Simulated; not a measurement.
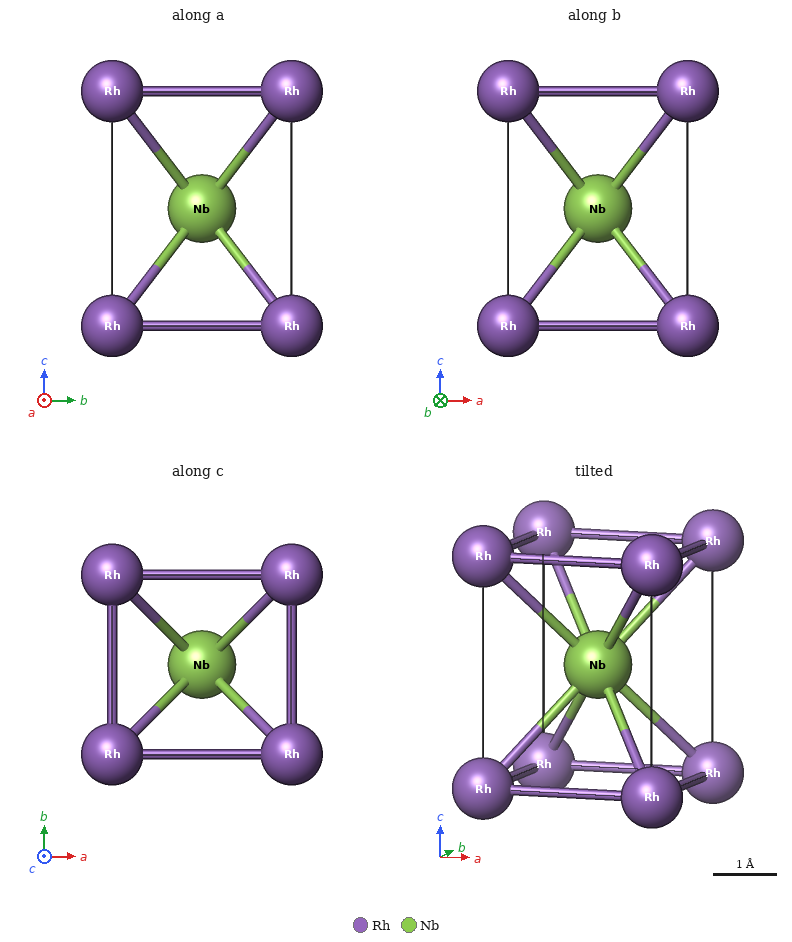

View along the a axis, along the b axis, along the c axis and slightly off an axis, drawn as a ball-and-stick model. Lines trace the edges of the conventional unit cell.

Lattice parameters: a = 2.8746 Å, b = 2.8746 Å, c = 3.7593 Å, α = 90.000°, β = 90.000°, γ = 90.000°.

Question: Set out the cell and atoms as a CIF with its space group and independent sites.

Answer:
```cif
data_structure
_symmetry_space_group_name_H-M 'P 4/m m m'
_symmetry_Int_Tables_number 123
_cell_length_a 2.8746
_cell_length_b 2.8746
_cell_length_c 3.7593
_cell_angle_alpha 90.000
_cell_angle_beta 90.000
_cell_angle_gamma 90.000
_cell_volume 31.06
loop_
_atom_site_label
_atom_site_type_symbol
_atom_site_symmetry_multiplicity
_atom_site_Wyckoff_symbol
_atom_site_fract_x
_atom_site_fract_y
_atom_site_fract_z
_atom_site_occupancy
Rh1 Rh 1 a 0.0000 0.0000 0.0000 1
Nb1 Nb 1 d 0.5000 0.5000 0.5000 1
```

Origin: a generated cell, made by putting these elements into a known structure type (the compound may or may not exist in this form); unrelaxed. A calculation with the program used it as input.

At this level of theory the cell isn't at rest (compressed, at 6 GPa), so its distances can differ from those at equilibrium, the more so the softer the solid.

The run behind this (2 atoms in its input) needed 11 s (wall time) on one thread (processor not recorded). The program was a development build.
